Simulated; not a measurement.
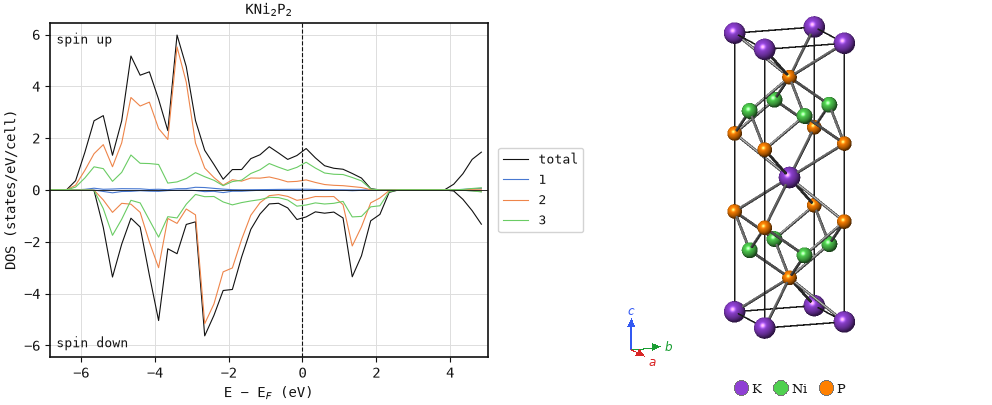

Density of states, beside the structure. Energies are counted from the Fermi level. The partial curves are projected on Löwdin-orthogonalised atomic shells. Spin-down states are drawn negative.

Calculation on KNi₂P₂, space group I4/mmm, 5 atoms in the cell, a structure borrowed from another compound; a = 3.83 Å, b = 3.83 Å, c = 6.95 Å, α = 74.01°, β = 74.01°, γ = 90.00°.

Level of theory: DFT with HSE06, PAW plane waves, spin-polarised, 5×5×5 k mesh, 420 eV cutoff, cold smearing of 0.14 eV.

> Assign each number in the legend. The candidates: Ni 3d, P 3p, P 3s.

1 is P 3s; 2 is Ni 3d; 3 is P 3p.

> What is the density of states at the Fermi level?

It is a metal. The density of states at the Fermi level is about 2.6 per eV and cell (mean within 0.25 eV), or 0.51 per atom.

The structure was built from a prototype or by substitution, so it need not be a known phase. The atoms aren't at rest in this cell (largest force 2.4 eV/Å), so the relaxed material can differ. The cell is at −9 GPa in this functional.

Time and hardware: the run behind this (5 atoms in its input) needed 3.5 min of wall time on 2 threads (processor not recorded). The program was a development build.
